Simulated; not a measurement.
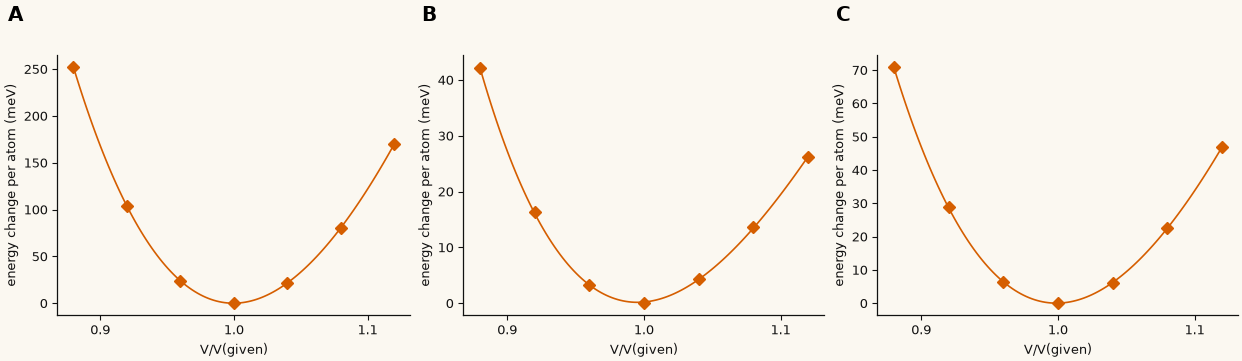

Each panel shows the energy change per atom against V/V(given) for one of these solids: Al, P6_3/mmc (No. 194), 16.8 Å³/atom; In, Fd-3m (No. 227), 39.8 Å³/atom; W, P6_3/mmc (No. 194), 16.7 Å³/atom.

How it was computed, with an electronic-structure code: plane-wave DFT, scalar-relativistic PAW made under PBE with cores redone for the functional, no dispersion; the given relaxed cell is scaled uniformly, energy at zero smearing counts from the unscaled cell, pressure at the given Fermi-Dirac smearing is positive in compression. Level: revPBE, no spin polarisation.

Match the panels to the solids.

A is W (energy change per atom from 0 meV to 252 meV, V0 16.68 Å³/atom, B0 273 GPa); B is In (energy change per atom from 0.00 meV to 42.19 meV, V0 39.57 Å³/atom, B0 18.4 GPa); C is Al (energy change per atom from 0.00 meV to 70.85 meV, V0 16.78 Å³/atom, B0 75.4 GPa).

Timing: 21 timed runs behind this (revPBE equation of state; inputs of 2 to 4 atoms) took 1.2 to 2.9 s of wall time each (median 1.6 s), on 2 threads of Arm Neoverse V1 (where recorded). Some hosts were shared, and the program was a development build.
